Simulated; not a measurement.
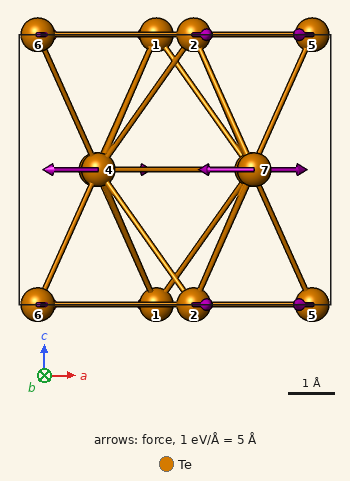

Starting geometry of crystalline Te (a generated structure, set up in P4_2/mbc) (coarse preliminary run) with the computed forces as purple arrows. A ball-and-stick model of the cell of the calculation, seen along the b axis.

Theory: DFT PBE, scalar-relativistic, plane waves, PAW.

Input file:
```yaml
crystal:
  lattice:
    - [6.79259716, 0.0, 0.0]
    - [0.0, 6.79259716, 0.0]
    - [0.0, 0.0, 5.8822483]
  atoms:
    - { symbol: Te, position: [0.44013903, 0.74627578, 0.0] }
    - { symbol: Te, position: [0.55986097, 0.25372422, 0.0] }
    - { symbol: Te, position: [0.74627578, 0.55986097, 0.5] }
    - { symbol: Te, position: [0.25372422, 0.44013903, 0.5] }
    - { symbol: Te, position: [0.94013903, 0.75372422, 0.0] }
    - { symbol: Te, position: [0.05986097, 0.24627578, 0.0] }
    - { symbol: Te, position: [0.75372422, 0.05986097, 0.5] }
    - { symbol: Te, position: [0.24627578, 0.94013903, 0.5] }
basis:
  ecutwfc: 420
kpoints:
  mp_grid: { grid: [4, 4, 4] }
hamiltonian:
  xc: pbe
scf:
  occupations: { method: gaussian, width: 0.1 }
  lower_state_search: "off"
output:
  forces: true
  stress: true
  eigenvalues: true
relax:
  adjacent_minimum: "off"
  f_tol: 0.04
  max_steps: 70
  cell: { stress_tol: 0.4 }
```

Command:
```bash
dft run input.yaml --threads 1 --pin off --max-ram 2560MiB --backend cpu --events-out ev --progress --plain --runs-dir out
```

### What follows when this structure is relaxed?

It isn't relaxed: the largest force vector, on Te atoms, is 0.26 eV/Å. The final displacements follow the starting forces only in part (cosine between the two patterns 0.51). After 9 accepted moves (11 points after the start) the energy has fallen by 1.241 eV per cell of the calculation. The largest force component goes from 0.25 to 0.0081 eV/Å. The pressure goes from −5.41 to 0.04 GPa. The line search rejected the trial step at point 6 of the run, counted from 0. The SCF was repeated once at an unchanged geometry on a basis and grid sized afresh for the cell, which shifted the energy by 2.2 meV per cell of the calculation at most. The largest moves relative to the cell, 0.33 Å, are those of 8 atoms (Te1, Te2, Te3, Te4 and others). Te7 goes along [−1 3 0]. Cell: a = b 6.793 → 6.928 Å (+2.0 %), c 5.882 → 5.268 Å (−10.4 %). Volume −6.8 %. Among the contacts that change: Te1–Te8 3.481 → 2.948 Å, Te1–Te2 3.443 → 3.874 Å, Te1–Te2 (another image) 3.542 → 3.655 Å, Te1–Te5 3.397 → 3.466 Å. The space group stays P4_2/mbc (No. 135). Cost: 10 min on 1 thread of Arm Neoverse N1, on a shared host, peak memory 0.66 GiB.
